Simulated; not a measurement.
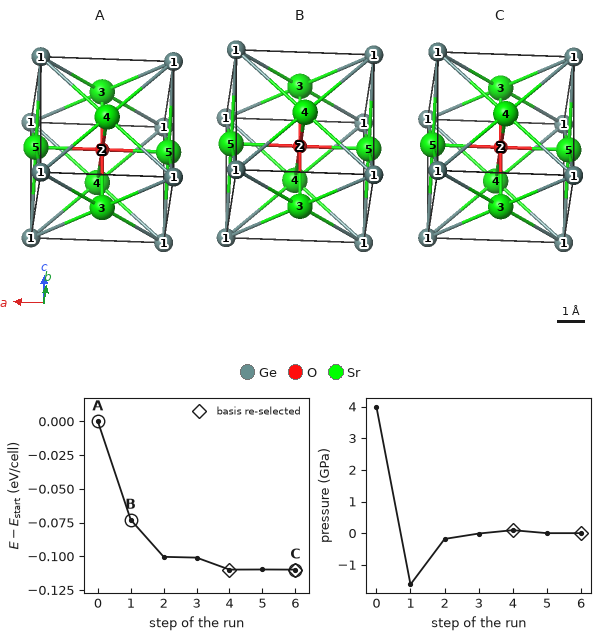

Frames of a relaxation of solid Sr$_{3}$GeO (built on the antiperovskite type), marked on the history of the run. The picture is a ball-and-stick view of the cell of the calculation, seen from a free direction.

Method: DFT, PBE, plane waves, PAW.

Input file:
```yaml
crystal:
  lattice:
    - [4.95265122, 0.0, 0.0]
    - [0.0, 4.95265122, 0.0]
    - [0.0, 0.0, 4.95265122]
  atoms:
    - { symbol: Ge, position: [0.0, 0.0, 0.0] }
    - { symbol: O, position: [0.5, 0.5, 0.5] }
    - { symbol: Sr, position: [0.5, 0.5, 0.0] }
    - { symbol: Sr, position: [0.5, 0.0, 0.5] }
    - { symbol: Sr, position: [0.0, 0.5, 0.5] }
kpoints:
  mp_grid: { grid: [6, 6, 6] }
hamiltonian:
  xc: pbe
scf:
  occupations: { method: fermi_dirac, width: 0.02 }
relax:
  f_tol: 0.005
  cell: {}
output:
  write_density: true
  write_potential: true
  elf: true
  volumetric_format: npy
```

Command:
```bash
dft run input.yaml --threads 2 --pin off --max-ram 20275MiB --backend cpu --events-out ev --progress --plain --runs-dir out
```

> Describe the path.

No atom moves by more than 0.005 Å relative to the cell. The drawn cell changes as follows: a = b = c 4.953 → 5.077 Å (+2.5 %); the volume changes by +7.7 %. Among the contacts that change: Ge1–Sr3 3.502 → 3.590 Å, Sr3–Sr4 3.502 → 3.590 Å, O2–Sr3 2.476 → 2.539 Å. The space group stays Pm-3m (No. 221). The energy falls by 0.110 eV per cell of the calculation in 4 accepted moves (6 points after the start). All forces vanish by symmetry, so only the cell relaxes. The pressure goes from 4.00 to 0.00 GPa. The SCF was repeated twice at an unchanged geometry on a basis and grid sized afresh for the cell, which shifted the energy by 8.9 meV per cell of the calculation at most. Cost: 10 s on 2 threads of AMD EPYC 7R13 Processor (Zen 3) (shared host), peak memory 0.64 GiB. Energy changes below include the shifts from bases selected anew. From step 0 to 1: volume +11.5 %, energy −72.9 meV per cell of the calculation. From step 1 to 6: volume −3.3 %, energy −36.9 meV per cell of the calculation.

| step | E − E(0), meV/atom | pressure, GPa | volume, Å³/atom | note |
| --- | --- | --- | --- | --- |
| 0 | 0.00 | 4.00 | 24.296 |  |
| 1 | -14.58 | -1.62 | 27.079 |  |
| 2 | -20.07 | -0.18 | 26.215 |  |
| 3 | -20.18 | -0.01 | 26.121 |  |
| 4 | -21.96 | 0.10 | 26.121 | same geometry, new basis |
| 5 | -21.94 | 0.00 | 26.174 |  |
| 6 | -21.96 | 0.00 | 26.174 | same geometry, new basis |
